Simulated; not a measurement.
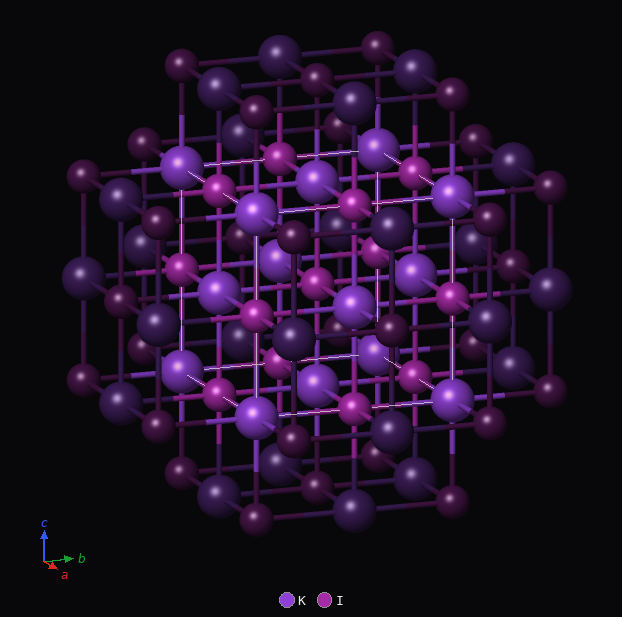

Structure drawing (ball-and-stick), viewed slightly off an axis. Lines trace the edges of the conventional unit cell. Bonds that leave the box are completed with the atoms at their other ends, in fainter colours.

KI, rock salt (NaCl type), space group Fm-3m (No. 225), a = 7.089 Å, b = 7.089 Å, c = 7.089 Å, α = 90.00°, β = 90.00°, γ = 90.00°. The cell started as a structure type filled with these elements by a generator (whether the compound takes this form wasn't checked). Earlier steps of the study, as a rule a relaxation of our own, may have changed the cell and positions, so they can lie some per cent off the listed ones. It was the input of a calculation with the program.

This one geometry was computed with an electronic-structure code (DFT, plane waves, PAW) at five levels of theory: HSE06, PBE with spin-orbit coupling, r2SCAN, PBE and PBE0. It was relaxed beforehand with r2SCAN.

### How does the band gap change with the level of theory?

PBE with spin-orbit coupling: a gap of 3.62 eV, direct; PBE: a gap of 3.94 eV, direct; r2SCAN: a gap of 4.59 eV, direct; HSE06: a gap of 4.94 eV, direct; PBE0: a gap of 5.63 eV, direct.

### Collect the results in a table.

| level | cutoff (eV) | k-mesh of the run's cell | gap (eV) | pressure (GPa) |
| --- | --- | --- | --- | --- |
| HSE06 | 420 | 4×4×4 | 4.94 | 0.3 |
| PBE with spin-orbit coupling | 420 | 6×6×6 | 3.62 | 0.5 |
| r2SCAN | 500 | 6×6×6 | 4.59 | 0.0 |
| PBE | 420 | 6×6×6 | 3.94 | 0.5 |
| PBE0 | 420 | 4×4×4 | 5.63 | 0.3 |

Gaps are taken on the k-mesh, the band path or extra points of each run.

Run times: 5 timed runs behind this (inputs of 2 atoms) took 2.4 to 43 s of wall time each (median 7.8 s), on 2 threads of Arm Neoverse V1. Among them: PBE band structure, 2.4 s; r2SCAN single point, 3.4 s; HSE06 single point, 36 s; PBE0 single point, 43 s. The times give a sense of scale, and aren't a controlled comparison. The hosts were shared with other jobs. The program was a development build.
